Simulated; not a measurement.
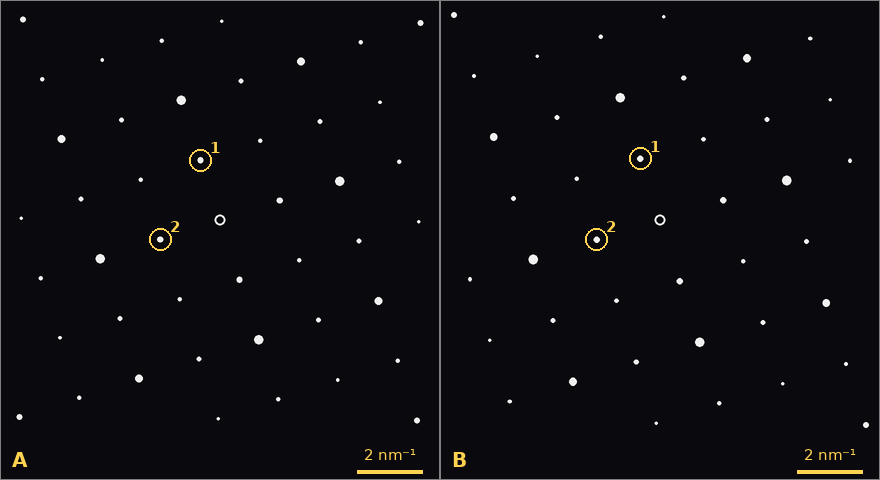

Kinematic electron diffraction patterns (120 kV, B = 0.5 Å², same scale) along [100] of the run's own cell, for the start and the end of one relaxation of La3AlN with the program, DFT, PAW plane waves, r2scan. k mesh 4×4×4. The start is a generated model structure, and the relaxation ends in the nearest stationary point of its symmetry, not necessarily the ground state. Spot 1 is 0 -1 0 and spot 2 is 0 0 -1 in both.

Start structure:

```
CELL_PARAMETERS angstrom
4.89513 0.02600 -0.04428
0.02600 4.99129 -0.02753
-0.04428 -0.02753 4.83635
ATOMIC_POSITIONS crystal
La 0.51138 0.48648 0.00030
La 0.99484 0.50086 0.49146
La 0.49271 0.00935 0.49852
N 0.49794 0.50987 0.50828
Al 0.01642 0.99353 0.00347
```

Which pattern belongs to the start structure, and which to the relaxed one?

B is the start: its cell gives d(1) = 4.991 Å, d(2) = 4.836 Å and an angle of 89.4°. A is the relaxed structure, with d(1) = 5.103 Å (+2.2 %), d(2) = 5.103 Å (+5.5 %) and 90.0°.

Summarise the relaxation behind the change.

The volume changed by +12.4 % to 26.57 Å³ an atom; with the mean shift removed, the atoms moved by up to 0.08 Å relative to the cell; the space group went from P1 (No. 1) to Pm-3m (No. 221); the free energy fell by 100 meV an atom. Relaxed cell: a = 5.103 Å, b = 5.103 Å, c = 5.103 Å, α = 90.00°, β = 90.00°, γ = 90.00°.

Run time: the run behind this (5 atoms in its input) needed 2.6 min of wall time on 2 threads of Intel Xeon Platinum 8259CL (Skylake/Cascade Lake), with a peak memory of 0.75 GiB. The command was `dft run input.yaml --threads 2 --pin off --max-ram 2560MiB --backend cpu --events-out ev --progress --plain --runs-dir out`. The host was shared, so the time is rough. The program was a development build.
